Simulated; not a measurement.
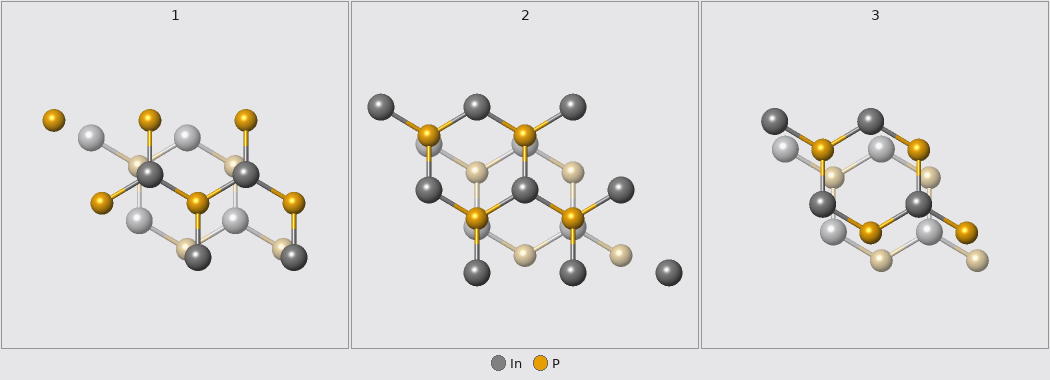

A bilayer of two InP sheets of the honeycomb type (4 atoms in the cell). The upper layer of a bilayer is slid over the lower one; relaxed at each slide: nothing; the origin of the map has P4 above In1; the distance between the facing planes is held at 4.16 Å. Places are given modulo a cell vector. The map is drawn in real space over the plane of the slide. The grid has 9 × 9 points; 19 points were computed and 62 follow by symmetry. Energies: meV/Å², counted from the lowest grid point. At a held distance the lowest stacking need not be the one that binds best once the distance relaxes. Method: DFT PBE+D3(BJ), scalar-relativistic, plane waves, PAW. Settings: cutoff 420 eV, k-mesh 9×9×1, gaussian smearing 0.05 eV, no spin polarisation.

The numbered pictures are structures from this grid. They are seen from 5° off the normal. The lower layer is drawn fainter.

### Rank them by energy, lowest first.

2, at (0/9, 0/9) of the cell vectors: 0.00 meV/Å²; 1, at (6/9, 1/9) of the cell vectors: 1.84 meV/Å²; 3, at (3/9, 8/9) of the cell vectors: 3.17 meV/Å².

The map, with the structures marked:

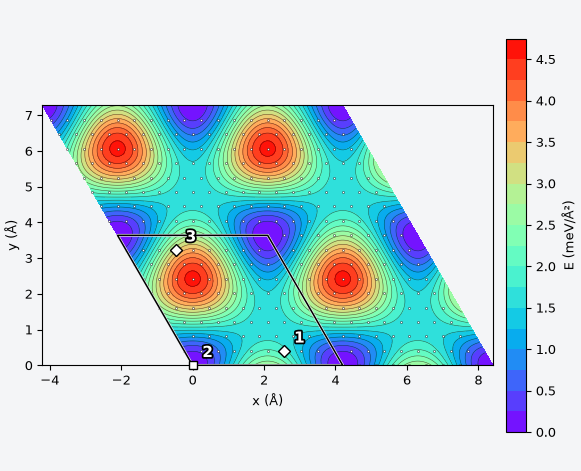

In the figure: filled contours, dots at the grid points, the outline of one cell of the 2 × 2 shown. Between grid points the surface is interpolated.

PAW datasets: the set soft_1.

Cost: the run behind this (4 atoms in its input) took 5.1 min of wall time on one thread of Intel Xeon Platinum 8488C (Sapphire Rapids). Launch command: `dft run input.yaml --threads 1 --pin off --max-ram 3072MiB --backend cpu --events-out ev --progress --plain --runs-dir out`. The host was shared, so the time is rough. The program was a development build.
